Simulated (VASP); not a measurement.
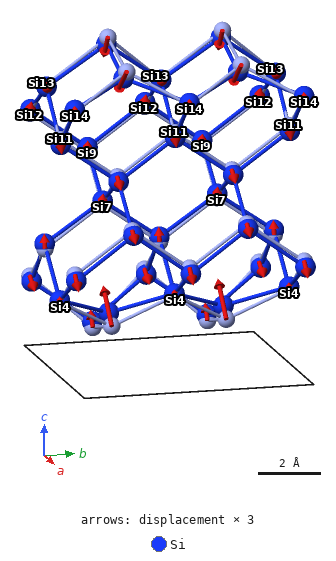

A relaxation of a slab of composition Si. The starting structure is drawn faded, the final one solid; red arrows show the displacements, 3 times their true length.

The picture is a ball-and-stick view of the 1 × 2 repeat of the cell, outlined in the plane, without the vacuum (origin shifted), seen slightly off an axis.

The run lets the atoms move in a fixed cell.

All numbers below come from Kohn-Sham DFT of a periodic cell, PBE, VASP PAW PBE potentials, recommended in VASP 6.6.1.

Input file:
```
SYSTEM = Si
ALGO = Fast
DIPOL = 0.5 0.5 0.500
EDIFF = 1E-6
EDIFFG = -0.01
ENCUT = 520
GGA = PE
IBRION = 2
IDIPOL = 3
ISIF = 2
ISMEAR = 0
ISYM = 0
KPAR = 8
LASPH = .True.
LCHARG = .False.
LDIPOL = .True.
LREAL = .False.
LWAVE = .False.
NELM = 120
NSW = 90
PREC = Accurate
SIGMA = 0.03
```

Launched with:
```bash
cat potpaw_PBE.64/Si/POTCAR > POTCAR
mpirun -np 8 vasp_std > vasp.out
```

**What did the optimiser do to the structure, and how much energy did it gain?**

The largest move relative to the structure's centre is that of a Si atom, 0.52 Å at 45° to the normal (+c side). The cell stays as it was. Some distances before and after: Si–Si 2.653 → 2.404 Å, Si–Si 2.500 → 2.303 Å, Si–Si 2.368 → 2.437 Å, Si–Si 2.368 → 2.414 Å. Bond angles that change, for instance: Si–Si–Si 93.6° → 107.2°, Si–Si–Si 125.8° → 114.3°, Si–Si–Si 90.7° → 80.2°. After 31 geometry steps the energy has fallen by 1.499 eV per cell of the calculation. Largest force component: 1.1 eV/Å at the start, 0.0086 eV/Å at the end.

Cost: the PBE relaxation behind this (16 atoms in its input) took 22 min of wall time on 8 MPI ranks of Intel Xeon 6975P-C (Granite Rapids). The host was shared with other jobs.
